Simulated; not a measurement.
PtS2

```cif
data_structure
_symmetry_space_group_name_H-M 'P 1'
_symmetry_Int_Tables_number 1
_cell_length_a 7.1414
_cell_length_b 3.5702
_cell_length_c 4.7859
_cell_angle_alpha 89.997
_cell_angle_beta 89.969
_cell_angle_gamma 119.996
_cell_volume 105.68
loop_
_atom_site_label
_atom_site_type_symbol
_atom_site_fract_x
_atom_site_fract_y
_atom_site_fract_z
_atom_site_occupancy
Pt1 Pt 0.00249 0.00103 0.99969 1
S1 S 0.16905 0.66746 0.24983 1
S2 S 0.33595 0.33450 0.74959 1
Pt2 Pt 0.50250 0.00107 0.99974 1
S3 S 0.66907 0.66761 0.24983 1
S4 S 0.83592 0.33444 0.74959 1
```

Space group P-3m1 (the run itself found P1); started from the 1T (CdI2) bulk prototype, which need not be the ambient phase; changed on purpose from its base cell (shaken).

Computed with an electronic-structure code, DFT, PBEsol, plane waves, PAW.

Core electrons are frozen (PAW), and the valence fields are smoothed inside the atomic spheres.

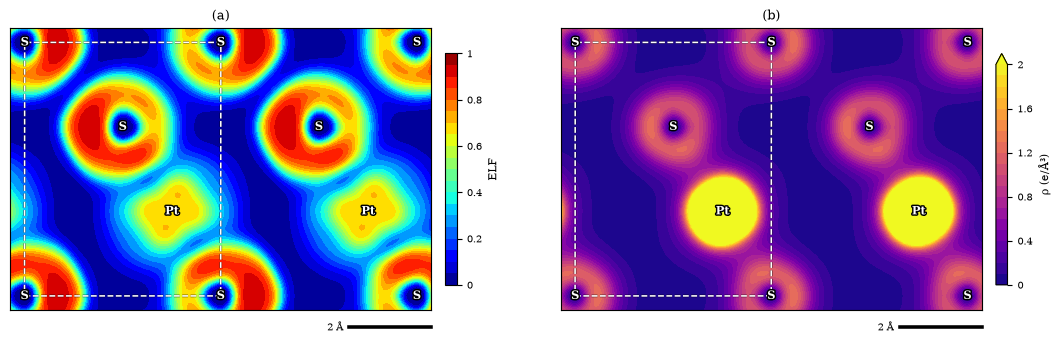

Figure 1. (a) electron localisation function; (b) valence charge density (pseudo) on the (11̄0) plane of the calculation cell.

> Describe what can be read from this map.

The section cuts through S and Pt sites. Pt–S (2.38 Å): the density is about 0.68 e/Å³ at the midpoint; the ELF peaks at about 0.90 in the valence shell of S, 0.8 Å from its nucleus, and is about 0.45 at the midpoint. Between the atoms the lowest density in this plane is 0.02 e/Å³. The features right at Pt lie inside the PAW spheres, where the map follows smoothed inner orbitals and isn't to be read closely.

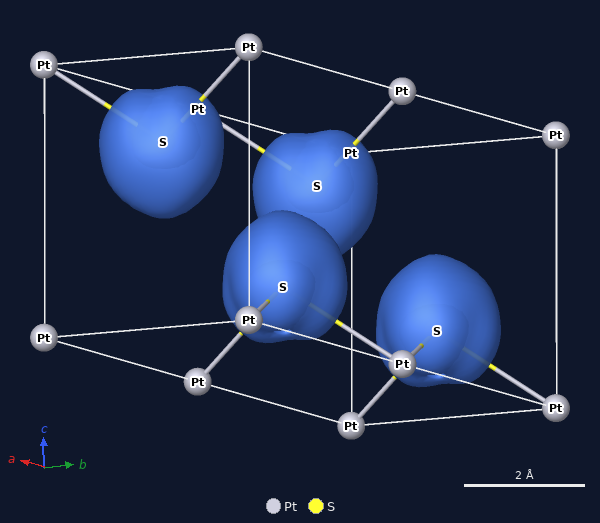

Figure 2. Isosurface of the electron localisation function at 0.7 (blue), seen at an oblique angle. Only the valence region is drawn (cores and ρ < 0.01 e/Å³ removed). Sticks mark near contacts.

> What do the ELF domains correspond to?

At this value the surface marks out four regions wrapped around S (the valence shell of each), counted in one cell of 6 atoms. Regions shared between cells count once.

> Metal or insulator at this level of theory?

It is gapped, with a Kohn–Sham gap of 0.27 eV on the k-point mesh (the band edges may lie off the mesh, which would make the gap smaller).

Timing: the PBEsol relaxation behind this (6 atoms in its input) needed 2.1 min on 2 threads of Arm Neoverse V1, with a peak memory of 0.47 GiB. Launch command: `dft run input.yaml --threads 2 --pin off --max-ram 2211MiB --backend cpu --events-out ev --progress --plain --runs-dir out`. The host was shared, so the time is rough. The program was a development build.
